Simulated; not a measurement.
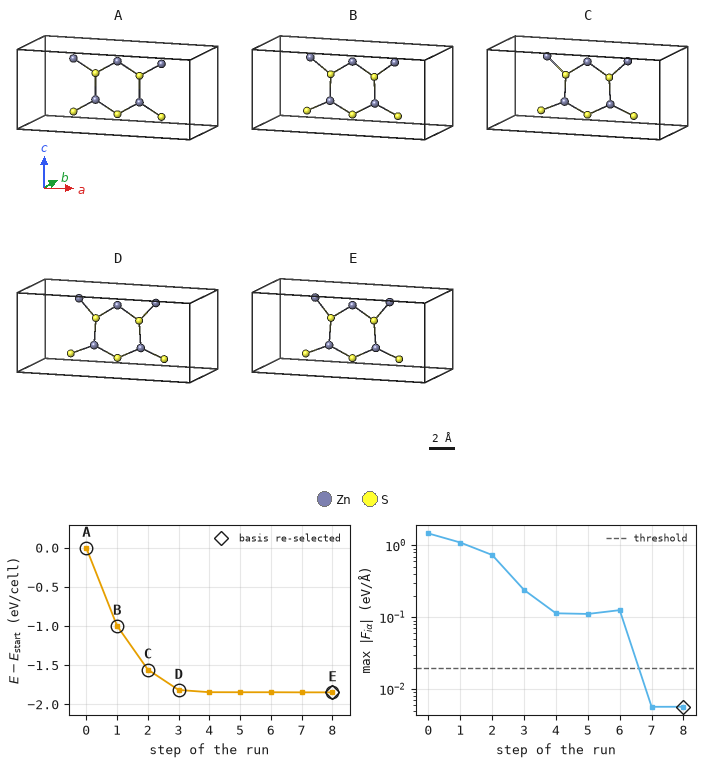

Frames of a relaxation of a wire of composition ZnS, marked on the history of the run. A ball-and-stick model of the cell of the calculation, with the vacuum cut short, seen slightly off an axis.

Case: armchair ribbon, 5 formula units a period.

The calculation used DFT PBE, scalar-relativistic, plane waves, PAW.

Input
```yaml
crystal:
  lattice:
    - [16.8, 0.0, 0.0]
    - [0.0, 9.3, 0.0]
    - [0.0, 0.0, 6.730900366]
  atoms:
    - { symbol: Zn, position: [0.6156573553, 0.5, 0.3333333333] }
    - { symbol: Zn, position: [0.7313147106, 0.5, 0.8333333333] }
    - { symbol: Zn, position: [0.3843426447, 0.5, 0.3333333333] }
    - { symbol: Zn, position: [0.5, 0.5, 0.8333333333] }
    - { symbol: Zn, position: [0.2686852894, 0.5, 0.8333333333] }
    - { symbol: S, position: [0.7313147106, 0.5, 0.1666666667] }
    - { symbol: S, position: [0.5, 0.5, 0.1666666667] }
    - { symbol: S, position: [0.6156573553, 0.5, 0.6666666667] }
    - { symbol: S, position: [0.2686852894, 0.5, 0.1666666667] }
    - { symbol: S, position: [0.3843426447, 0.5, 0.6666666667] }
basis:
  ecutwfc: 420
kpoints:
  mp_grid: { grid: [1, 1, 5] }
hamiltonian:
  xc: pbe
scf:
  occupations: { method: gaussian, width: 0.05 }
output:
  forces: true
  stress: true
  eigenvalues: true
  populations: true
  write_density: true
  write_potential: true
  elf: true
  volumetric_format: npy
relax:
  adjacent_minimum: "off"
  f_tol: 0.02
  max_steps: 45
  cell: { fix: [a, b, alpha, beta, gamma], stress_tol: 0.03 }
```

Run as
```bash
dft run input.yaml --threads 4 --pin off --max-ram 11264MiB --backend cpu --events-out ev --progress --plain --runs-dir out
```

Q: What happens along the run?

A: Over 7 accepted moves (8 points after the start) the energy falls by 1.845 eV per cell of the calculation. Largest force component: 1.5 eV/Å at the start, 0.0057 eV/Å at the end. At 1 point the geometry stayed and the basis and grid were re-selected for the new cell (energy shift of less than 0.05 meV per cell of the calculation at most each time). The largest moves relative to the layer's centre, 0.70 Å, are those of Zn2 and Zn5. By element the largest moves are Zn 0.70 Å, S 0.25 Å. Along the periodic axis the drawn cell goes c 6.731 → 6.730 Å (0.0 %). Near-neighbour distances that change, for instance: Zn2–S6 2.244 → 2.119 Å, Zn2–S8 2.244 → 2.158 Å, Zn1–S8 2.244 → 2.309 Å, Zn1–S7 2.244 → 2.286 Å. Among the angles between lasting bonds that change: S6–Zn2–S8 120.0° → 162.9°, Zn1–S6–Zn2 120.0° → 88.8°, Zn2–S8–Zn4 120.0° → 98.0°. From step 0 to 1: Zn atoms move most (0.20 Å), energy −0.995 eV per cell of the calculation. From step 1 to 2: Zn atoms move most (0.19 Å), energy −0.559 eV per cell of the calculation. From step 2 to 3: Zn atoms move most (0.20 Å), energy −0.261 eV per cell of the calculation. From step 3 to 8: Zn atoms move most (0.11 Å), energy −30.6 meV per cell of the calculation.

The PBE cell relaxation behind this (10 atoms in its input) took 47 s (wall time) on 4 threads of AMD EPYC 7B13 (Zen 3), with a peak memory of 1.3 GiB. The host was shared with other jobs. The program was a development build.
